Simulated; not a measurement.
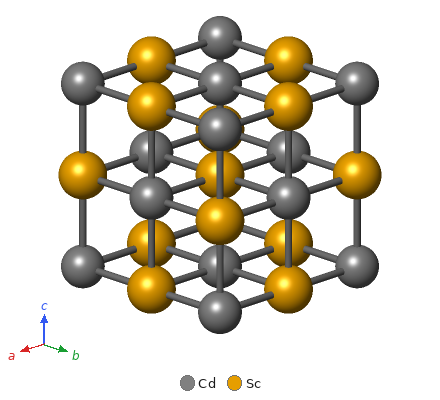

ScCd (Fm-3m, No. 225): coordinates from a relaxation (final pressure about 34 GPa) with DFT, PAW plane waves, pbe; the starting structure was generated, so it need not be a known form of this composition.

Space group Fm-3m (No. 225). a = 5.268 Å, b = 5.268 Å, c = 5.268 Å, α = 90.00°, β = 90.00°, γ = 90.00°
```json
{"atom": "Cd", "site": "4a", "symmetry": "m-3m", "x": "0.0000", "y": "0.0000", "z": "0.0000"}
{"atom": "Sc", "site": "4b", "symmetry": "m-3m", "x": "0.5000", "y": "0.0000", "z": "0.0000"}
```

### What will a dark-field STEM-like image along [221] show? Simulated incoherent Z contrast: every atom adds Z^1.7 spread by a probe of 0.89 Å full width; channelling and multiple scattering are left out. The probe carries 15 % of its weight in a tail 2.5 times as wide.

The columns repeat on a centred rectangular net of 1.24 × 3.72 Å (plane group c2mm). All columns are alike (Cd + Sc). The shortest distance between visible columns is 1.24 Å in projection. Along the beam the structure repeats every 15.80 Å (by the cell; the image doesn't show it).

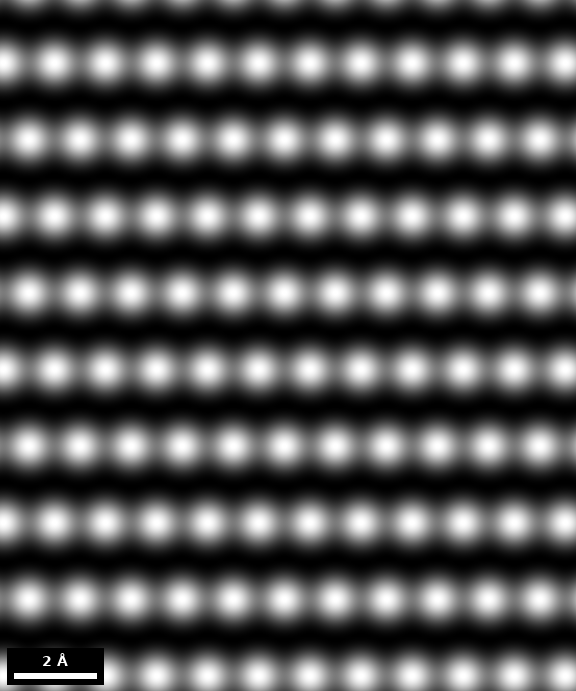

The simulated image.

The run behind this (2 atoms in its input) needed 5.3 s of wall time on 2 threads of Intel Xeon 6975P-C (Granite Rapids). Launch command: `dft run input.yaml --threads 2 --pin off --max-ram 3584MiB --backend cpu --events-out ev --progress --plain --runs-dir out`. The host was shared, so the time is rough. The program was a development build.
